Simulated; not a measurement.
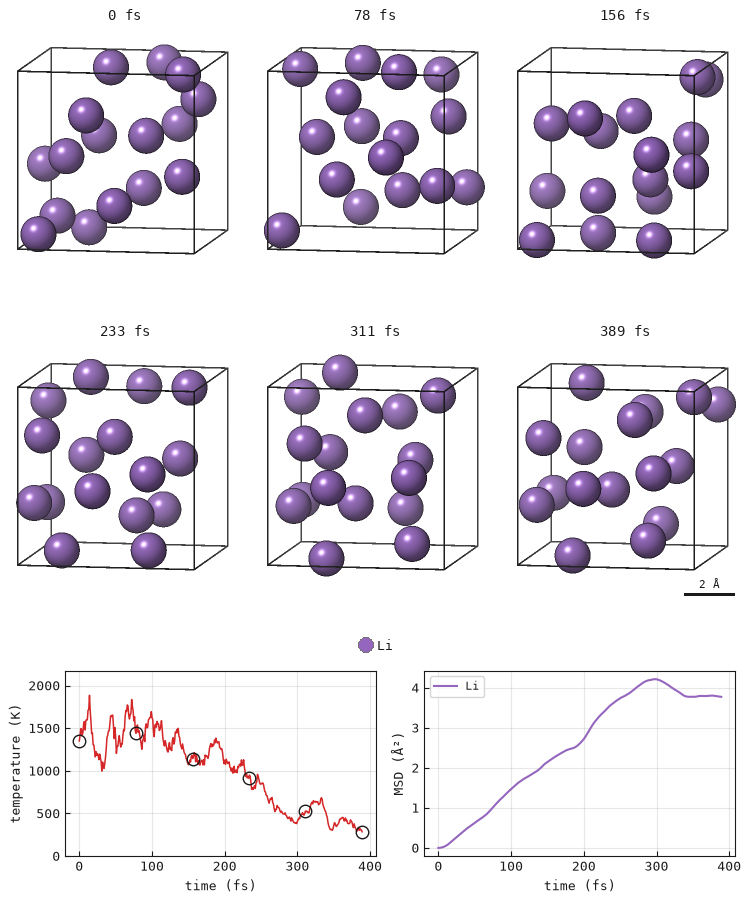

Molecular dynamics of a 16-atom cell of Li, 389 fs long. It starts from the last geometry of an earlier run, with fresh velocities. Frames and the history of the run. A spheres-only model of the simulation cell, seen slightly off an axis. Atoms that leave the cell re-enter on the other side.

Computed with DFT PBEsol, scalar-relativistic, plane waves, PAW. Settings: plane-wave cutoff 420 eV; k-point mesh 2 × 2 × 2; Fermi-Dirac smearing 0.16 eV; volume 1.15 times that of the reference cell; Langevin thermostat (NVT); set temperature 1440 K, then to 300 K over 292 steps, then to 300 K over 97 steps; time step 1 fs; friction 0.02 per fs.

Describe the run.

Under the programmed temperature the kinetic temperature goes from 1395 K (first eighth) to 367 K (last eighth), with a peak of 1885 K. The potential energy in the second half lies on average 139 meV per atom below the first frame. The first frame is far from relaxed (forces up to 2.6 eV/Å), so much of the motion is the structure settling. Root-mean-square distances from the starting positions over the second half, with the common drift of all atoms taken out: Li 1.93 Å. That is a large part of the typical shortest distance between atoms in the first frame, about 2.6 Å and still growing: the atoms leave their places as in a liquid.

Limits of the set-up: the k-point mesh may be coarse for a cell with partly filled bands.

Cost: the PBEsol dynamics run behind this (16 atoms in its input) took 28 min on one thread of Arm Neoverse V1. The command was `dft run input.yaml --threads 1 --pin off --max-ram 3072MiB --backend cpu --events-out ev --progress --plain --runs-dir out`. The host was shared, so the time is rough. The program was a development build.
